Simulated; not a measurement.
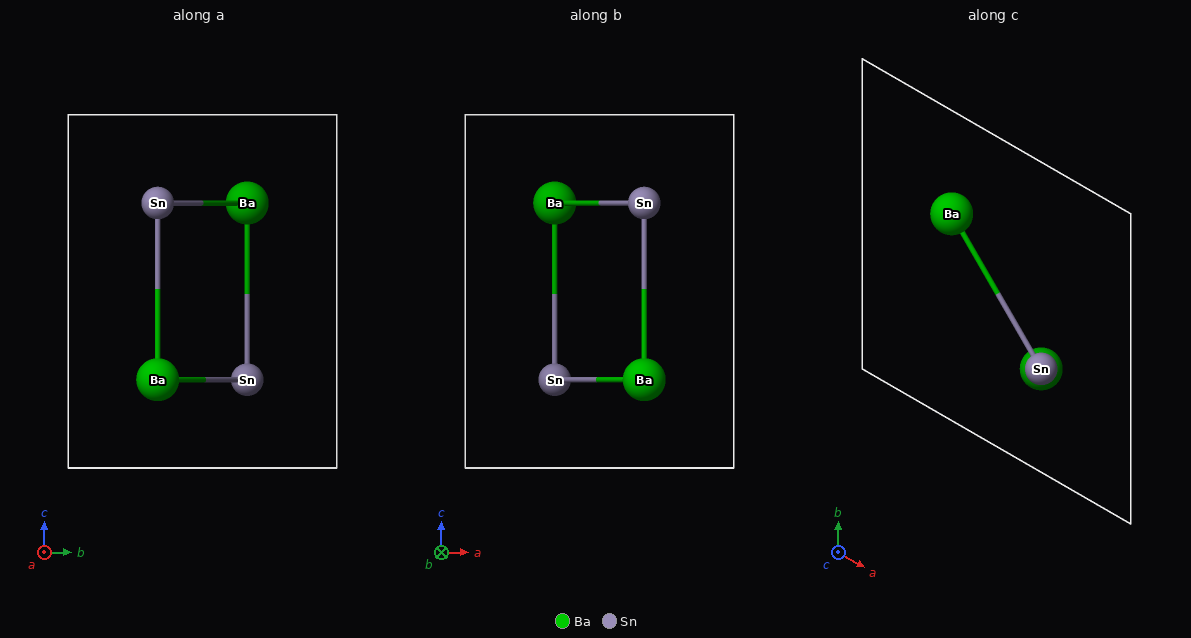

An orthographic ball-and-stick view of the structure, along the a axis, along the b axis and along the c axis. The frame is the conventional unit cell; atoms at its boundary are shown with their periodic copies.

Lattice parameters: a = 6.179 Å, b = 6.179 Å, c = 7.040 Å, α = 90.00°, β = 90.00°, γ = 120.00°. Put a along x and b in the xy plane.

Q: Record the structure as a POSCAR file.

A:
```
Ba Sn
1.0
     6.179    0.000    0.000
    -3.090    5.352    0.000
     0.000    0.000    7.040
Ba Sn
2 2
Direct
  0.3333 0.6667 0.7500
  0.6667 0.3333 0.2500
  0.3333 0.6667 0.2500
  0.6667 0.3333 0.7500
```

Provenance: a structure type filled with these elements by a generator (whether the compound takes this form wasn't checked). Relaxation method: DFT PBE, scalar-relativistic, plane waves, PAW.

Timing: the PBE cell relaxation behind this (4 atoms in its input) took 70 s (wall time) on one thread of Arm Neoverse V2, with a peak memory of 0.78 GiB. The host was shared with other jobs. The program was a development build.
